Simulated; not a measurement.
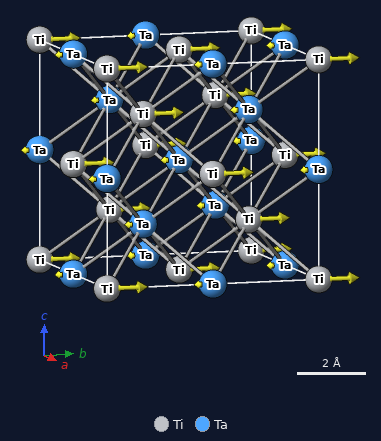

One vibrational mode of solid TaTi (a generated structure) at the zone centre. Displacements are drawn as yellow arrows; their common scale and sign are arbitrary. Style: ball-and-stick. Shown: the conventional cell (4 times the calculation's cell), slightly off an axis. Lengths and directions refer to the drawn axes.

All numbers below come from DFT PBE, scalar-relativistic, plane waves, PAW.

Input file:
```yaml
crystal:
  lattice:
    - [-2.3230676649, 2.3230676649, 3.2850942852]
    - [2.3230676649, -2.3230676649, 3.2850942852]
    - [2.3230676649, 2.3230676649, -3.2850942852]
  atoms:
    - { symbol: Ti, position: [0.75, 0.25, 0.5] }
    - { symbol: Ti, position: [0.0, 0.0, 0.0] }
    - { symbol: Ta, position: [0.5, 0.5, 0.0] }
    - { symbol: Ta, position: [0.25, 0.75, 0.5] }
basis:
  ecutwfc: 420
kpoints:
  mp_grid: { grid: [14, 14, 14] }
hamiltonian:
  xc: pbe
scf:
  occupations: { method: gaussian, width: 0.2 }
output:
  eigenvalues: true
phonons:
  method: dfpt
  eigenvectors: true
```

Run as
```bash
dft run input.yaml --threads 1 --pin off --max-ram 2560MiB --backend cpu --events-out ev --progress --plain --runs-dir out
```

The frequencies depend somewhat on the k-mesh and the smearing.

### Describe the mode and give its frequency.

This is the T₁u mode (triply degenerate; one member of the set is drawn) at 87 cm⁻¹, optical level 2 of 3, counted from below, infrared-active by symmetry. The Ti sublattice moves against the Ta sublattice, along b; the kinetic energy is shared as Ti 79 %, Ta 21 %. The crystal is a metal, so free carriers screen the infrared response.

Cost: the PBE phonon run behind this took 7.8 min (wall time) on one thread of Intel Xeon 6975P-C (Granite Rapids), with a peak memory of 2.5 GiB. The host was shared, so the time is rough. The program was a development build.
